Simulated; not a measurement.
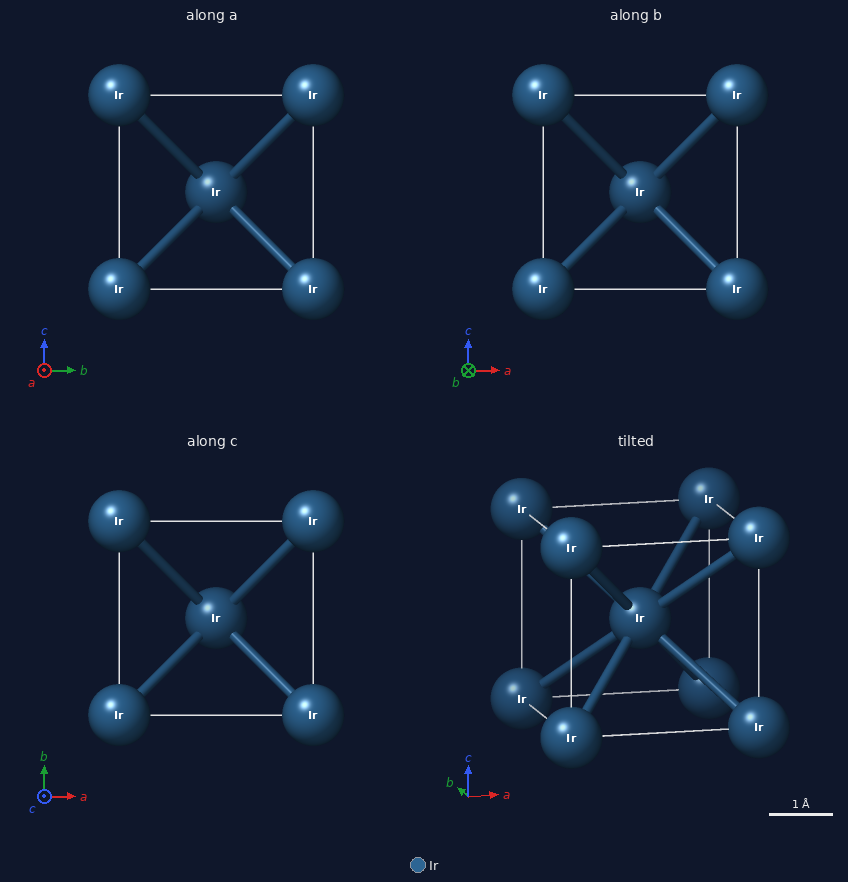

Drawn in the ball-and-stick manner and seen along the a axis, along the b axis, along the c axis and slightly off an axis. The parallelepiped is the conventional unit cell.

Lattice parameters: a = 3.1111 Å, b = 3.1111 Å, c = 3.1111 Å, α = 90.000°, β = 90.000°, γ = 90.000°.

Set out the cell and atoms as a CIF in P1 with every atom of the cell.

Answer.
```cif
data_structure
_symmetry_space_group_name_H-M 'P 1'
_symmetry_Int_Tables_number 1
_cell_length_a 3.1111
_cell_length_b 3.1111
_cell_length_c 3.1111
_cell_angle_alpha 90.000
_cell_angle_beta 90.000
_cell_angle_gamma 90.000
_cell_volume 30.11
loop_
_atom_site_label
_atom_site_type_symbol
_atom_site_fract_x
_atom_site_fract_y
_atom_site_fract_z
_atom_site_occupancy
Ir1 Ir 0.0000 0.0000 0.0000 1
Ir2 Ir 0.5000 0.5000 0.5000 1
```

The structure was taken from a structure type filled with this element by a generator (whether the element takes this form wasn't checked). What is shown is the relaxed result from DFT, PBE, PAW with the program's default frozen-core files, scalar-relativistic.

The run behind this needed 4.1 s of wall time on one thread (processor not recorded). The program was a development build.
